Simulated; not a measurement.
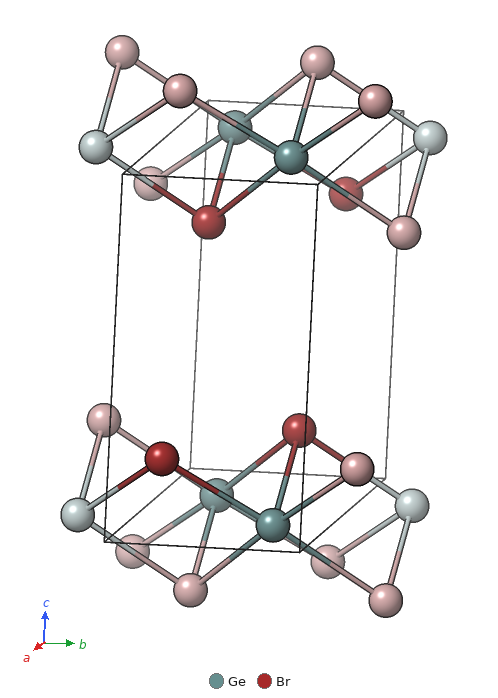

Structure drawing (ball-and-stick), viewed slightly off an axis. The conventional unit cell is drawn as a box. Atoms of adjacent cells appear where they bond to atoms in the box, in fainter colours. Cell: a = 7.20 Å, b = 4.06 Å, c = 7.44 Å, α = 90.00°, β = 101.82°, γ = 90.00°.

The cell started as a structure type filled with these elements by a generator (whether the compound takes this form wasn't checked). Earlier steps of the study, as a rule a relaxation of our own, may have changed the cell and positions, so they can lie some per cent off the listed ones. The program was used for an electronic-structure calculation on it.

### Notes on the structure:

The structure is one of GeBr2. Symmetry: P2_1/m (No. 11), primitive monoclinic lattice. One cell contains 2 Ge, 4 Br, 6 atoms in all. With the cut-offs used for the sticks, the coordination is Ge 5 and Br 2 to 3 (mean 2.5).

All computed values are from DFT PBE, scalar-relativistic, plane waves, PAW. Settings: plane waves up to 420 eV, k-points on a 4×8×4 grid, Gaussian smearing of 0.02 eV, no spin polarisation.

### What is the band gap, if any?

A semiconductor at this level, with a gap of 2.26 eV, indirect.

### How charged are the atoms, by the Bader scheme?

Ge +0.96 e; Br -0.48 e.

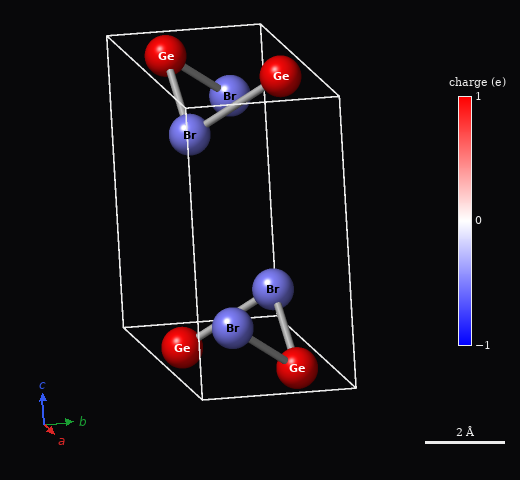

The atoms coloured by those charges. The run's cell of 6 atoms is drawn.

### Is this the optimised geometry for these settings?

Yes. The largest force is 0.01 eV/Å. The pressure is 0.0 GPa, close to zero.

A run of the PBE single point behind this (6 atoms in its input) took 41 s of wall time on 4 threads of Arm Neoverse V2, with a peak memory of 1 GiB. Launch command: `dft run input.yaml --threads 4 --pin off --max-ram 8192MiB --backend cpu --events-out ev --progress --plain --runs-dir out`. The host was shared, so the time is rough. The program was a development build.
